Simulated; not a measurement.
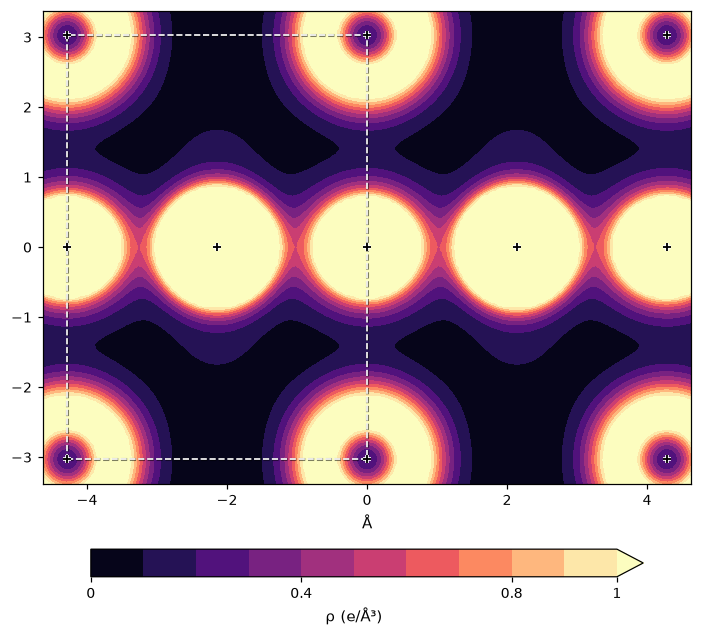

The valence charge density (pseudo) on a plane through atoms (crosses mark nuclei in the plane).

All numbers below come from DFT PBE, spin-orbit coupling, plane waves, PAW.

Candidates:
A. BaZrO$_{3}$, a = 4.28 Å, b = 4.28 Å, c = 4.28 Å, α = 90.00°, β = 90.00°, γ = 90.00°. Space group Pm-3m; started from the perovskite prototype; changed on purpose from its base cell (volume × 1.040); computed pressure about −5 GPa in this cell.
B. GdN, a = 3.57 Å, b = 3.57 Å, c = 3.57 Å, α = 60.00°, β = 60.00°, γ = 60.00°. Space group Fm-3m; started from the rocksalt prototype; changed on purpose from its base cell (volume × 1.040); computed pressure about −5 GPa in this cell.
C. LaSi$_{2}$, a = 4.33 Å, b = 4.33 Å, c = 13.91 Å, α = 90.00°, β = 90.00°, γ = 90.00°. Space group I4₁/amd; started from the ThSi2 prototype.

**Which candidate gave the map?**

Candidate A: BaZrO$_{3}$ on the (101̄) plane of the conventional cell, which holds Ba, Zr and O. Zr–O (2.14 Å): the density is about 0.61 e/Å³ at the midpoint. Ba–O (3.03 Å): the density is about 0.13 e/Å³ at the midpoint.

Time and hardware: 3 timed runs behind this (PBE single point with spin-orbit coupling; inputs of 2 to 6 atoms) needed 11 to 47 s of wall time each, on 4 threads of Arm Neoverse N1 or Intel Xeon Platinum 8488C (Sapphire Rapids). The hosts were shared with other jobs. The program was a development build.
